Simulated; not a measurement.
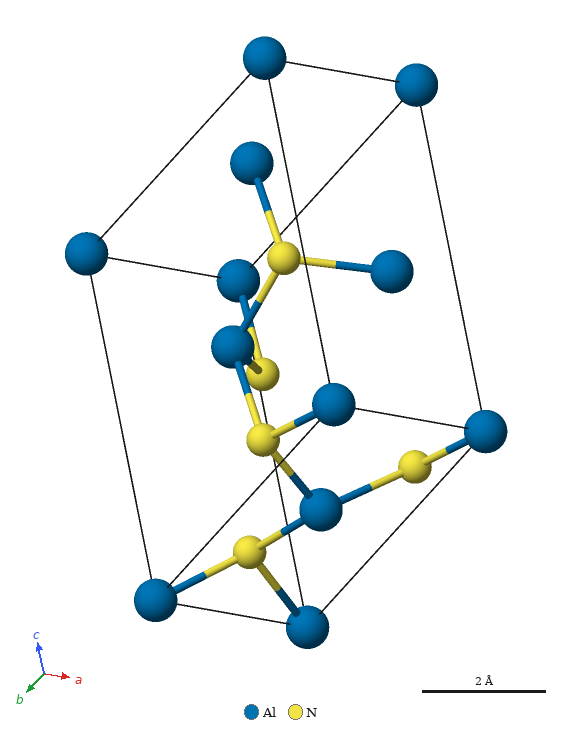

This ball-and-stick model is shown from a general direction. Thin lines show the unit cell, with boundary atoms drawn in all their periodic places.

Read off the composition.

Answer. AlN. The cell holds 4 Al, 4 N, counting shared atoms by their share.

What is the topology of the bonding, in broad terms?

Answer. The bonds build a three-dimensional framework.

What is the undistorted parent?

Answer. It is a distorted form of a primitive hexagonal structure, space group P6_3mc (No. 186) within 0.45 Å: wurtzite.

The geometry is that of a known structure type with the cell strained and the atoms shaken on purpose, without relaxation. The program was used for an electronic-structure calculation on it.

At this level of theory the cell isn't at rest (compressed, at 23 GPa and force components up to 2.0 eV/Å), so its distances can differ from those at equilibrium, the more so the softer the solid.

Time and hardware: the run behind this (8 atoms in its input) took 3.7 min (wall time) on one thread (processor not recorded). The program was a development build.
